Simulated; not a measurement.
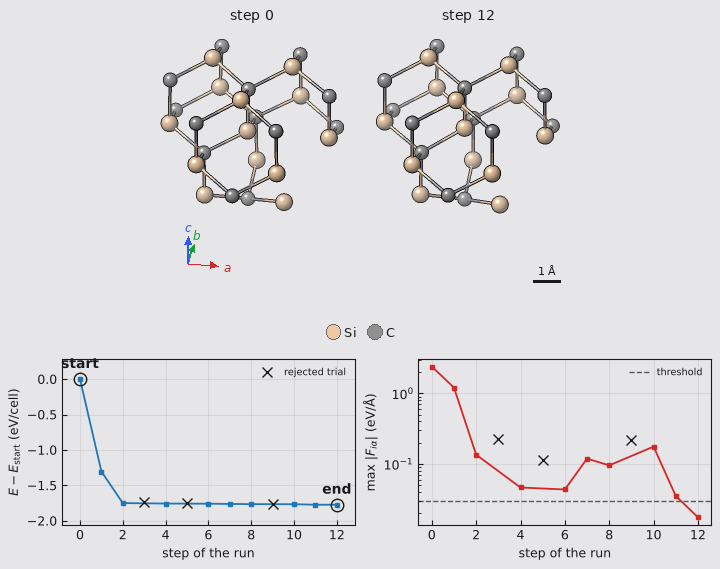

First and last geometry of a relaxation of a defect cell of composition Si48C47 (cell charge +1), with the history of the run. The picture is a ball-and-stick view of the atoms within 4.2 Å of the atom that moves most (axes of the cell of the calculation), seen from a free direction.

Theory: DFT, PBEsol, PAW, plane waves. (plane-wave cutoff 420 eV; k-point mesh 1 × 1 × 1; mesh shifted by (0.25, 0.25, 0.25); collinear spin; atoms relaxed in a fixed cell; force threshold 0.03 eV/Å; at most 80 steps)

**Did the run converge, and what did it change?**

It converged. The largest move is that of a Si atom, 0.12 Å along [1 3 2]. Largest moves by element: Si 0.12 Å, C 0.11 Å. The cell stays as it was. Near-neighbour distances that change, for instance: C–Si 1.821 → 1.922 Å, C–Si 1.969 → 1.880 Å, C–Si 1.954 → 1.895 Å, C–Si 1.828 → 1.884 Å. Bond angles that change, for instance: C–Si–C 107.1° → 113.2°, Si–C–Si 106.7° → 111.5°, Si–C–Si 106.9° → 111.6°. After 9 accepted moves (12 points after the start) the energy has fallen by 1.774 eV per cell of the calculation. Largest force component: 2.4 eV/Å at the start, 0.018 eV/Å at the end. The line search rejected the trial steps at points 3, 5, 9 of the run, counted from 0. The run took 18 s on 1 × NVIDIA GB300 Max-Q with 32 threads of Arm Neoverse-V2, peak memory 2 GiB.

Limits of the set-up: the cell is charged, on a uniform background, and energies carry no finite-size correction.
